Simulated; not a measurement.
## Electronic structure of LiNbO₂ in real space

The calculation's input:

```
crystal:
  lattice:
    - [-2.3444882846, 2.3439186987, 4.3340678352]
    - [2.3629667435, -2.3544286768, 4.3496995202]
    - [2.3239974038, 2.333937796, -4.3397352214]
  atoms:
    - { symbol: Li, position: [0.5304326894, 0.5503035809, 0.0877834904] }
    - { symbol: Li, position: [0.2728265468, 0.7639342653, 0.5679521003] }
    - { symbol: Nb, position: [0.7056230378, 0.1910402381, 0.4764521354] }
    - { symbol: Nb, position: [0.0084644794, -0.0171370927, -0.0069798506] }
    - { symbol: O, position: [0.8962487482, 0.8777685305, 0.4989461037] }
    - { symbol: O, position: [0.1122004791, 0.6428423227, 0.9975946442] }
    - { symbol: O, position: [0.3787395881, 0.3785741619, 0.5014750959] }
    - { symbol: O, position: [0.6564889694, 0.0892871413, -0.008844992] }
kpoints:
  mp_grid: { grid: [6, 6, 6] }
hamiltonian:
  xc: pbesol
scf:
  occupations: { method: fermi_dirac, width: 0.05 }
relax:
  f_tol: 0.01
  cell: {}
  max_steps: 120
output:
  write_density: true
  write_potential: true
  elf: true
  volumetric_format: npy
```

Command:

```sh
dft run input.yaml --threads 4 --pin off --max-ram 4608MiB --backend cpu --events-out ev --progress --plain --runs-dir out
```

Below, planes, directions and counts refer to the conventional cell (a = 9.61 Å, b = 5.28 Å, c = 4.46 Å, α = 90.00°, β = 113.78°, γ = 90.00°).

The fields are those of the run's last geometry, not of the input's.

Space group C2 (the run itself found P1); a cell that goes back to a database of computed crystals (as listed there, or changed since), not necessarily the ambient phase; started from the GaCuS2-122 prototype, which need not be the ambient phase; changed on purpose from its base cell (shaken).

Computed with an electronic-structure code, DFT, PBEsol, plane waves, PAW.

In a PAW calculation such maps are meaningful between the atoms, not at the nuclei.

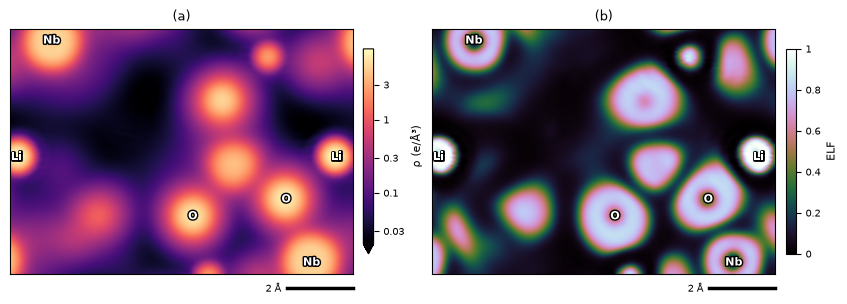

Figure 1. (a) valence pseudo-density; (b) ELF on the (011) plane of the conventional cell.

Describe what can be read from this map.

- The plane passes through Li, Nb and O nuclei.
- Atoms just off the plane (Li, 0.4 Å away, Nb, 0.5 Å away and O, 0.3 Å away) can leave unmarked features too.
- Li–O (1.99 Å): ρ is about 0.33 e/Å³ halfway; the ELF peaks at about 0.85 in the valence shell of O, 0.6 Å from its nucleus, and falls to about 0 next to Li (an ionic contact with no shared pair).
- Nb–O (2.04 Å): ρ is about 0.77 e/Å³ halfway; the ELF peaks at about 0.80 in the valence shell of O, 0.6 Å from its nucleus, and drops to about 0.20 between the two atoms; no localised pair shows between them.
- Between the atoms the lowest density in this plane is 0.02 e/Å³.
- The features right at Li and Nb lie inside the PAW spheres, where the map follows smoothed inner orbitals and isn't to be read closely.

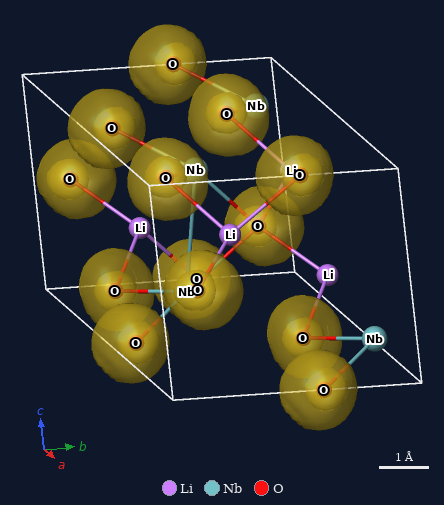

Figure 2. Isosurface of the ELF at 0.75 (yellow), seen slightly off an axis. Only the valence region is drawn (cores and ρ < 0.01 e/Å³ removed). Sticks mark near contacts.

Identify the bonds, lone pairs and shells in this picture.

At this value the surface marks out eight regions wrapped around O (the valence shell of each), counted in one cell of 16 atoms. Regions shared between cells count once. Along the contacts the grid gives the following. Li–O (1.92 Å): the ELF peaks at about 0.85 in the valence shell of O, 0.7 Å from its nucleus, and falls to about 0 next to Li: an ionic contact with no shared pair. Nb–O (1.93 Å): the ELF peaks at about 0.80 in the valence shell of O, 0.6 Å from its nucleus, and drops to about 0.25 between the two atoms; no shared electron pair shows on this line.

Cost: the PBEsol relaxation behind this (8 atoms in its input) took 3.7 min of wall time on 4 threads of Arm Neoverse V2, with a peak memory of 0.68 GiB. The host was shared, so the time is rough. The program was a development build.
